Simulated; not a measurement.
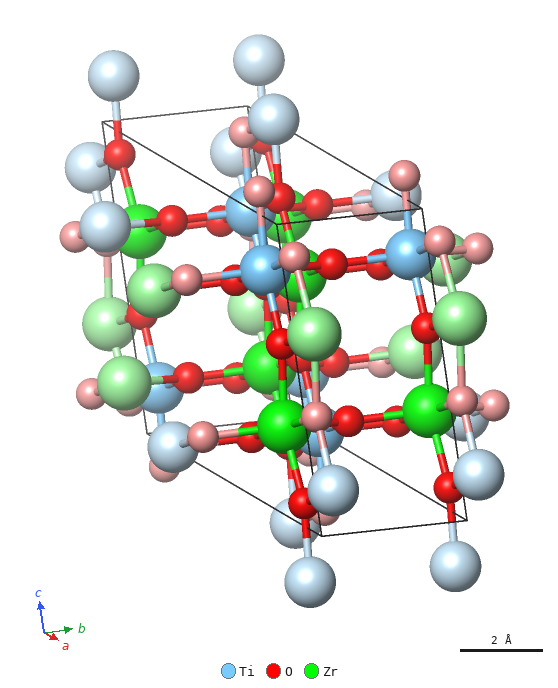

Crystal structure, ball-and-stick style, seen slightly off an axis. The outline marks the conventional unit cell. Atoms just outside the outline that bond to atoms inside are added, in fainter colours.

ZrTiO₄, space group C2/m (No. 12), a = 10.892 Å, b = 3.895 Å, c = 7.787 Å, α = 90.00°, β = 111.13°, γ = 90.00°. The structure comes from a structure type filled with these elements by a generator (whether the compound takes this form wasn't checked). Earlier steps of the study, as a rule a relaxation of our own, may have changed the cell and positions, so they can lie some per cent off the listed ones. It was the input of a calculation with the program.

This one geometry was computed with an electronic-structure code (DFT, plane waves, PAW) at five levels of theory: PBE with spin-orbit coupling, HSE06, PBE0, PBE and r2SCAN. It was relaxed beforehand with r2SCAN.

Which level gives the highest pressure at this volume, and what does that say about its equilibrium volume?

Highest: PBE with spin-orbit coupling (3.6 GPa) and PBE (3.6 GPa), which points to the largest equilibrium volume. Lowest, with the smallest volume: HSE06 (-2.2 GPa) and PBE0 (-2.2 GPa). Levels within 0.5 GPa of each other can't be told apart.

How does the band gap change with the level of theory?

PBE with spin-orbit coupling: a gap of 2.73 eV, indirect; PBE: a gap of 2.75 eV, indirect; r2SCAN: a gap of 3.14 eV, indirect; HSE06: a gap of 4.28 eV, indirect; PBE0: a gap of 5.03 eV, indirect.

Collect the results in a table.

| level | cutoff (eV) | k-mesh of the run's cell | gap (eV) | pressure (GPa) |
| --- | --- | --- | --- | --- |
| PBE with spin-orbit coupling | 420 | 8×8×4 | 2.73 | 3.6 |
| HSE06 | 420 | 4×4×2 | 4.28 | -2.2 |
| PBE0 | 420 | 4×4×2 | 5.03 | -2.2 |
| PBE | 420 | 8×8×4 | 2.75 | 3.6 |
| r2SCAN | 500 | 8×8×4 | 3.14 | 0.0 |

Gaps are taken on the k-mesh, the band path or extra points of each run.

Cost: 5 timed runs behind this (inputs of 12 atoms) took 8.8 to 66 s of wall time each (median 28 s), on one NVIDIA H100 GPU, with 2 threads of AMD EPYC 7R13 (Zen 3). Among them: PBE band structure, 8.8 s; r2SCAN single point, 10 s; PBE0 single point, 61 s; HSE06 single point, 66 s. Each time covers all that its run computed. The hosts were shared with other jobs. The program was a development build.
